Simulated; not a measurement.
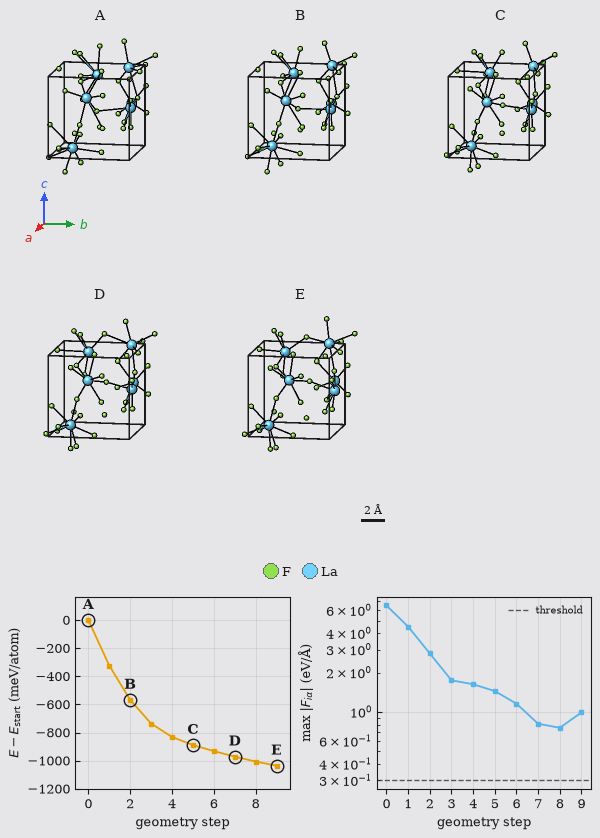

Frames of a relaxation of an amorphous cell of composition LaF3 (coarse preliminary run), marked on the history of the run. Style: ball-and-stick. Shown: the cell of the calculation (origin shifted), slightly off an axis.

Method: DFT PBE, scalar-relativistic, plane waves, PAW.

Input file:
```yaml
crystal:
  lattice:
    - [7.4445032556, 0.0, 0.0]
    - [0.0, 7.4445032556, 0.0]
    - [0.0, 0.0, 7.4445032556]
  atoms:
    - { symbol: F, position: [0.9158472973, 0.5343354902, 0.572606109] }
    - { symbol: F, position: [0.3140838252, 0.2400747488, 0.7572660465] }
    - { symbol: F, position: [0.3078776197, 0.8899080501, 0.7311573622] }
    - { symbol: F, position: [0.3683599523, 0.903674328, 0.1487545556] }
    - { symbol: F, position: [0.3524071052, 0.2340500589, 0.3588224028] }
    - { symbol: F, position: [0.6897434952, 0.5226325612, 0.9645259008] }
    - { symbol: F, position: [0.9745670737, 0.7526110252, 0.879866524] }
    - { symbol: F, position: [0.9967487937, 0.5608714973, 0.2415481027] }
    - { symbol: F, position: [0.5558008433, 0.3971762289, 0.5157253288] }
    - { symbol: F, position: [0.7156471802, 0.2075926085, 0.011296604] }
    - { symbol: F, position: [0.9562377077, 0.0797376717, 0.6733826111] }
    - { symbol: F, position: [0.2840743714, 0.2282694146, 0.084399907] }
    - { symbol: F, position: [0.6326779835, 0.0260913271, 0.6897603113] }
    - { symbol: F, position: [0.1457002631, 0.5760241257, 0.7331610262] }
    - { symbol: F, position: [0.6489007942, 0.7281067973, 0.6226498555] }
    - { symbol: F, position: [0.1569395159, 0.847885193, 0.4075486302] }
    - { symbol: F, position: [0.9498316814, 0.2814274924, 0.3833559057] }
    - { symbol: F, position: [0.4820912948, 0.460090432, 0.2112276506] }
    - { symbol: La, position: [0.7428620902, 0.7188585659, 0.2849940133] }
    - { symbol: La, position: [0.0154201818, 0.1809433817, 0.9447010309] }
    - { symbol: La, position: [0.2309605228, 0.5057533141, 0.4618721162] }
    - { symbol: La, position: [0.2489837875, 0.6795848023, 0.088756806] }
    - { symbol: La, position: [0.5999520484, 0.0790059125, 0.3606508316] }
    - { symbol: La, position: [0.4914691886, 0.0924120071, 0.8994380785] }
basis:
  ecutwfc: 420
kpoints:
  mp_grid: { grid: [1, 1, 1] }
hamiltonian:
  xc: pbe
scf:
  occupations: { method: gaussian, width: 0.1 }
  convergence: { dr2_threshold: 0.0001 }
output:
  forces: true
  stress: false
  eigenvalues: true
relax:
  adjacent_minimum: "off"
  f_tol: 0.3
  max_steps: 10
```

Command:
```bash
dft run input.yaml --threads 8 --pin off --max-ram 14336MiB --backend cpu --events-out ev --progress --plain --runs-dir out
```

**What happens along the run?**

The relaxation stopped without meeting its thresholds, so the last structure isn't shown to be converged. It used up its limit of 10 steps. Over 9 geometry steps the energy falls by 1036 meV per atom. Largest force component: 6.5 eV/Å at the start, 0.99 eV/Å at the end. The largest move is that of F7, 1.52 Å roughly along [0 3 2]. By element the largest moves are F 1.52 Å, La 1.15 Å. The cell doesn't change. Some distances before and after: F17–La19 3.676 → 2.413 Å, La19–La23 2.939 → 4.059 Å, F15–La23 3.280 → 2.170 Å, F13–La20 3.612 → 2.784 Å. New near contacts form: F13–La20 (3.61 → 2.78 Å), F14–La20 (3.47 → 2.78 Å), F15–La23 (3.28 → 2.17 Å), F17–La19 (3.68 → 2.41 Å). Among the angles between lasting bonds that change: La20–F7–La22 92.4° → 136.2°, F1–La19–F18 97.4° → 138.6°, F8–La19–F9 92.9° → 129.9°. The run took 12 s on 8 threads of Arm Neoverse V1, with other jobs on the host, peak memory 0.52 GiB. From step 0 to 2: La19 moves most (0.37 Å), energy −568 meV per atom. From step 2 to 5: F7 moves most (0.57 Å), energy −321 meV per atom. From step 5 to 7: F7 moves most (0.38 Å), energy −82.2 meV per atom. From step 7 to 9: F15 moves most (0.39 Å), energy −64.6 meV per atom.

```
step  E − E(0), meV/atom  largest force component, eV/Å
   0                0.00                         6.5150
   1             -323.39                         4.4891
   2             -567.52                         2.7982
   3             -735.74                         1.7441
   4             -831.28                         1.6261
   5             -888.80                         1.4426
   6             -931.88                         1.1551
   7             -970.96                         0.8110
   8            -1006.13                         0.7558
   9            -1035.52                         0.9908
```

Limits of the set-up: the periodic images lie only 7.4 Å apart, so the values are limited by the cell's size.
